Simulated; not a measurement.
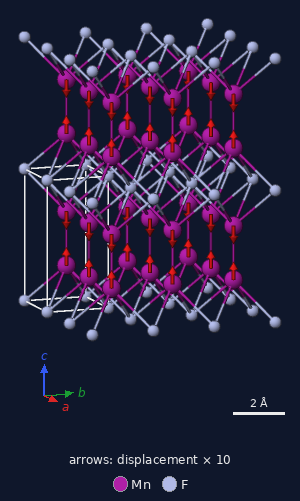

This is a relaxation of crystalline Mn2F (a generated structure, set up in P4/mmm) (coarse preliminary run). The starting structure is drawn; red arrows show the displacements (the part carried along by the change of the cell is left out), magnified 10 times.

Style: ball-and-stick. Shown: the cell of the calculation, repeated 3 × 3 × 2 with one cell outlined, slightly off an axis.

All numbers below come from DFT PBE, scalar-relativistic, plane waves, PAW.

Input file:
```yaml
crystal:
  lattice:
    - [2.57134891, 0.0, 0.0]
    - [0.0, 2.57134891, 0.0]
    - [0.0, 0.0, 5.30533826]
  atoms:
    - { symbol: Mn, position: [0.5, 0.5, 0.29499999], spin: -4.0 }
    - { symbol: Mn, position: [0.5, 0.5, 0.70500001], spin: -4.0 }
    - { symbol: F, position: [0.0, 0.0, 0.0] }
basis:
  ecutwfc: 420
kpoints:
  mp_grid: { grid: [6, 6, 4] }
hamiltonian:
  xc: pbe
scf:
  occupations: { method: gaussian, width: 0.1 }
  lower_state_search: "off"
output:
  forces: true
  stress: true
  eigenvalues: true
  populations: true
magnetization:
  spin_polarized: true
relax:
  adjacent_minimum: "off"
  f_tol: 0.04
  max_steps: 70
  cell: { stress_tol: 0.4 }
```

Launched with:
```bash
dft run input.yaml --threads 1 --pin off --max-ram 2048MiB --backend cpu --events-out ev --progress --plain --runs-dir out
```

**Which element moves most?**

Manganese: up to 0.075 Å, against 0.000 Å for fluorine.

**What did the optimiser do to the structure, and how much energy did it gain?**

Over 4 accepted moves (6 points after the start) the energy falls by 0.183 eV per cell of the calculation. The largest force component goes from 0.095 to 0.018 eV/Å. The pressure goes from 5.21 to 0.10 GPa. The SCF was repeated twice at an unchanged geometry on a basis and grid sized afresh for the cell, which shifted the energy by 5.8 meV per cell of the calculation at most. The largest moves relative to the cell, 0.075 Å, are those of Mn1 and Mn2. Mn2 goes along −c. F stays in place. Cell: a = b 2.571 → 2.465 Å (−4.1 %), c 5.305 → 5.732 Å (+8.1 %). Volume −0.7 %. Among the contacts that change: Mn1–Mn1 2.571 → 2.465 Å, Mn1–F3 2.399 → 2.482 Å, Mn1–Mn2 2.175 → 2.200 Å. The space group stays P4/mmm (No. 123). The run took 31 s on 1 thread of Arm Neoverse V1, with other jobs on the host, peak memory 0.32 GiB.

Limits of the set-up: the k-point mesh may be coarse for a cell with partly filled bands.
